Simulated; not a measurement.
System: NaF, space group P6_3/mmc (No. 194), 4 atoms in the cell, relaxed with r2SCAN; a = 3.868 Å, c = 4.551 Å (hexagonal axes). Starting point: PBE, built-in PAW set, no spin polarisation, no spin-orbit coupling, 6×6×4 k mesh, 420 eV cutoff, fixed occupations. Many-body step: G0W0 with empty bands 95, screening cutoff 80 eV and frequency treatment contour deformation.

In PBE the smallest gap over these k points is 5.70 eV, with direct gaps of 5.70 eV at Γ, 8.45 eV at A and 9.02 eV at M.

### What does G0W0 give?

Over the k points that were corrected, the smallest gap goes from 5.70 eV in PBE (direct at Γ) to 9.63 eV in G0W0 (direct at Γ), a change of +3.93 eV (+69 %). Counted from the valence top, the lowest empty level moves by +3.93 eV at Γ, +4.14 eV at A and +4.06 eV at M; over the 21 points that were corrected the shifts run from +3.93 to +4.16 eV: a spread of 0.23 eV on a mean of 4.07 eV, so one scissor shift describes this level well. Only two empty levels a point were corrected, so a higher one could drop under them. The top filled level also moves against the valence top, by −0.09 eV at A. The quasiparticle weight (renormalisation factor) lies between 0.80 and 0.90 for the top filled and first empty levels.

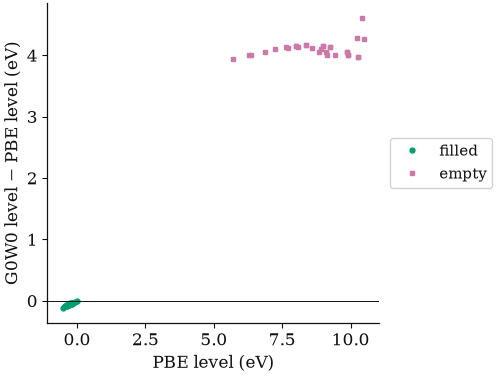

Change of each level from PBE to G0W0 against its PBE energy, both sets counted from their own valence top. Levels over 8 eV under the top or 5 eV above the conduction bottom aren't drawn.

```
k point  PBE direct gap (eV)  G0W0 direct gap (eV)
      Γ                 5.70                  9.63
      A                 8.45                 12.69
      M                 9.02                 13.11
```

The usual form of NaF is rocksalt. Bands, cutoffs and mesh are finite, so these values aren't at the basis limit.

The run behind this (4 atoms in its input) took 2.9 min of wall time on 2 threads of Intel Xeon at 2.5 GHz (Skylake/Cascade Lake), with a peak memory of 0.39 GiB. Command: `dft run input.yaml --threads 2 --pin off --max-ram 3686MiB --backend cpu --events-out ev --progress --plain --runs-dir out`. The host was shared with other jobs. The program was a development build.
